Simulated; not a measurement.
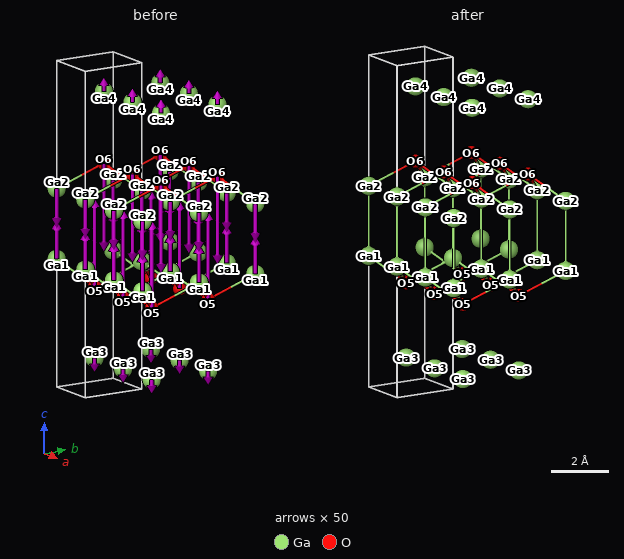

The structure of a crystal of Ga₂O (a generated structure, set up in P-3m1) before (left) and after (right) a relaxation, at one scale. The purple arrows give the displacements (the part carried along by the change of the cell is left out), 50 times their true length.

The picture is a ball-and-stick view of the cell of the calculation, repeated 3 × 2 × 1 with one cell outlined, seen slightly off an axis.

Case: volume × 1.02, shape and atoms relaxed.

These are results of DFT PBEsol, scalar-relativistic, plane waves, PAW, not measurements. (plane-wave cutoff 420 eV; k-point mesh 12 × 12 × 4; occupations fermi dirac; smearing width 0.15 eV; no spin polarisation; cell relaxed at fixed volume; force threshold 0.001 eV/Å; at most 60 steps)

Question: Summarise the run.

Answer: The largest moves relative to the cell, 0.064 Å, are those of O5 and O6. O6 goes along −c. By element the largest moves are O 0.064 Å, Ga 0.028 Å. The drawn cell changes at constant volume: a = b 3.054 → 3.028 Å (−0.8 %), c 11.621 → 11.820 Å (+1.7 %). Among the contacts that change: Ga1–O5 1.947 → 1.924 Å, Ga1–Ga2 2.509 → 2.495 Å. The space group stays P-3m1 (No. 164). After 8 accepted moves (11 points after the start) the energy has fallen by 1.4 meV per atom. The largest force component goes from 0.16 to under 0.0001 eV/Å. Pressure: −1.72 GPa at the start and −0.22 GPa at the end. The SCF was repeated 3 times at an unchanged geometry on a basis and grid sized afresh for the cell, which shifted the energy by 0.1 meV per atom at most.

Limits of the set-up: without a dispersion correction the spacing of layers or molecules that only dispersion holds together is unreliable.

Cost: the PBEsol fixed-volume relaxation behind this (6 atoms in its input) took 3.2 min of wall time on 2 threads of Intel Xeon at 2.5 GHz (Skylake/Cascade Lake), with a peak memory of 0.56 GiB. Command: `dft run input.yaml --threads 2 --pin off --max-ram 7168MiB --backend cpu --events-out ev --progress --plain --runs-dir out`. The host was shared, so the time is rough. The program was a development build.
